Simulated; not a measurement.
Given this structure, the end point of a relaxation with DFT PBE, scalar-relativistic, plane waves, PAW; the starting structure was generated, so it need not be a known form of this composition, written in its standard cell:

```
CELL_PARAMETERS angstrom
3.21012 0.00000 0.00000
-1.60506 2.78005 0.00000
0.00000 0.00000 6.82852
ATOMIC_POSITIONS crystal
Mo 0.00000 0.00000 0.00000
N 0.66667 0.33333 0.83333
Mo 0.66667 0.33333 0.33333
N 0.33333 0.66667 0.16667
Mo 0.33333 0.66667 0.66667
N 0.00000 0.00000 0.50000
```

What does the kinematic electron diffraction pattern along [001] look like at 200 kV (B = 0.8 Å²)?

Answer. The spots form a hexagonal net with both shortest vectors at d = 1.61 Å, 60.0° apart. They are 2 -1 0 and 1 1 0. The pattern has symmetry 6mm. The lattice centring (R) removes all reflections that break −h + k + l = 3n.

Strongest reflections with d > 0.80 Å, one of each family (|F|² from tabulated Gaussian fits of the electron scattering factors, times a small damping for the curvature of the Ewald sphere):

```csv
hkl,d (Å),I (strongest = 100)
2 -1 0,1.605,100
3 0 0,0.927,17
4 -2 0,0.803,9
```

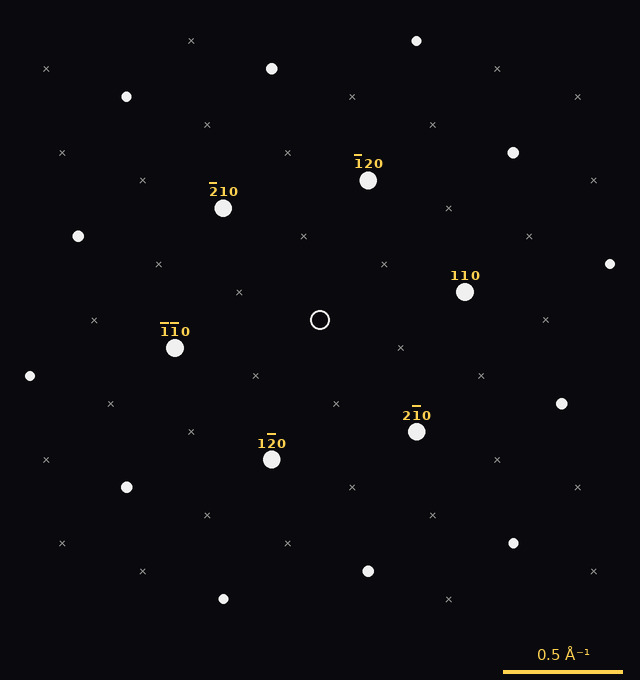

Calculated pattern, seen from the source side with [001] pointing towards the source; crosses mark the places of extinct reflections.

Cost: the PBE cell relaxation behind this (6 atoms in its input) took 64 s of wall time on 2 threads of Intel Xeon 6975P-C (Granite Rapids), with a peak memory of 0.62 GiB. Launch command: `dft run input.yaml --threads 2 --pin off --max-ram 4096MiB --backend cpu --events-out ev --progress --plain --runs-dir out`. The host was shared with other jobs. The program was a development build.
